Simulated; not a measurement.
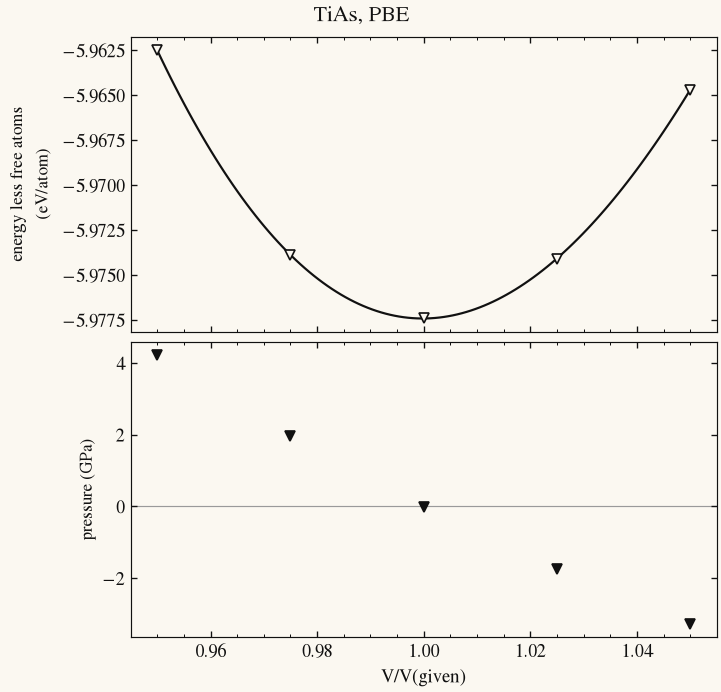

The plot gives the computed energy less free atoms and pressure against V/V(given) for TiAs, space group F-43m (No. 216) (cell built by us, not taken from a database).

Starting cell:
```cif
data_structure
_symmetry_space_group_name_H-M 'P 1'
_symmetry_Int_Tables_number 1
_cell_length_a 4.0748
_cell_length_b 4.0748
_cell_length_c 4.0748
_cell_angle_alpha 60.000
_cell_angle_beta 60.000
_cell_angle_gamma 60.000
_cell_volume 47.84
loop_
_atom_site_label
_atom_site_type_symbol
_atom_site_fract_x
_atom_site_fract_y
_atom_site_fract_z
_atom_site_occupancy
Ti1 Ti 0.00000 0.00000 0.00000 1
As1 As 0.25000 0.25000 0.25000 1
```

How it was computed, with an electronic-structure code: periodic Kohn-Sham DFT of a crystal at fixed atoms, scaled to the stated factor times the given cell; pressure positive in compression, energy less spherical unpolarised free atoms. Level: PBE.

- method: all-electron LAPW
- relativity: scalar
- k mesh: 12×12×12
- occupations: Fermi–Dirac
- smearing width: 0.03 eV
- basis error target: 1 (meV/atom)
- nucleus: Gaussian

V(given) is 23.92 Å³/atom.

**How stiff is the solid, and where is its volume at rest?**

A third-order Birch–Murnaghan fit gives V0 = 23.92 Å³/atom, B0 = 73.7 GPa and B′ = 4.2.

**What does the pressure do across the range?**

It falls from 4.205 GPa at V/V(given) 0.950 to −3.273 GPa at 1.050, and changes sign near 1.000.

Run times: 5 timed runs behind this (inputs of 2 atoms) needed 29 to 35 s of wall time each (median 32 s), on one thread (processor not recorded). The program was a development build.
